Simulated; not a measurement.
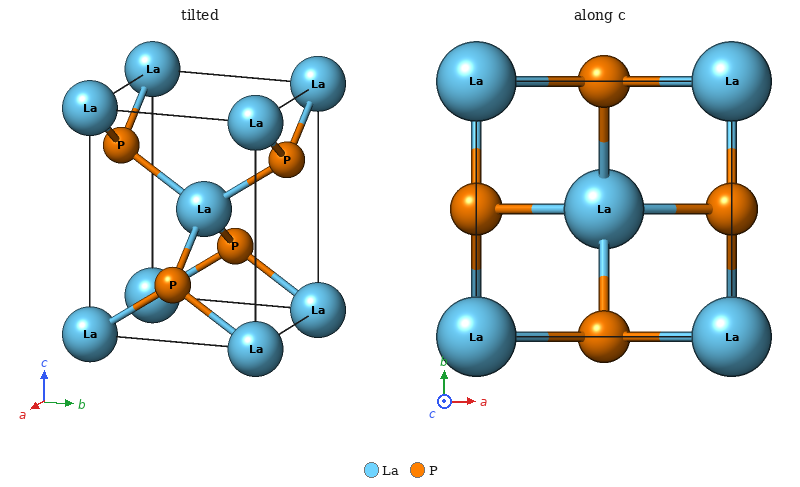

Crystal structure, ball-and-stick style, seen slightly off an axis and along the c axis. Atoms at the boundary of the conventional unit cell (the box) are drawn once for each face, edge or corner they touch.

LaP, space group I-4m2 (No. 119), a = 4.800 Å, b = 4.800 Å, c = 6.314 Å, α = 90.00°, β = 90.00°, γ = 90.00°. The model was built from a structure type filled with these elements by a generator (whether the compound takes this form wasn't checked). The cell was then strained or its atoms displaced on purpose. An electronic-structure calculation with the program was run on it.

This one geometry was computed with an electronic-structure code (DFT, plane waves, PAW) at three levels of theory: PBE, r2SCAN and HSE06. It was relaxed with r2SCAN and then strained.

**How does the band gap change with the level of theory?**

PBE: a gap of 1.38 eV, direct; r2SCAN: a gap of 1.60 eV, direct; HSE06: a gap of 1.95 eV, direct.

**Collect the results in a table.**

| level | cutoff (eV) | k-mesh of the run's cell | gap (eV) | pressure (GPa) |
| --- | --- | --- | --- | --- |
| PBE | 420 | 6×6×6 | 1.38 | -0.2 |
| r2SCAN | 500 | 6×6×6 | 1.60 | 0.0 |
| HSE06 | 420 | 4×4×4 | 1.95 | -0.3 |

Gaps are taken on the k-mesh, the band path or extra points of each run.

Wall time of the runs with 2 atoms in the input: PBE single point, 1.3 s; r2SCAN single point, 3.1 s; HSE06 single point, 23 s. They ran on 4 threads (processor not recorded). The times give a sense of scale, and aren't a controlled comparison. The program was a development build.
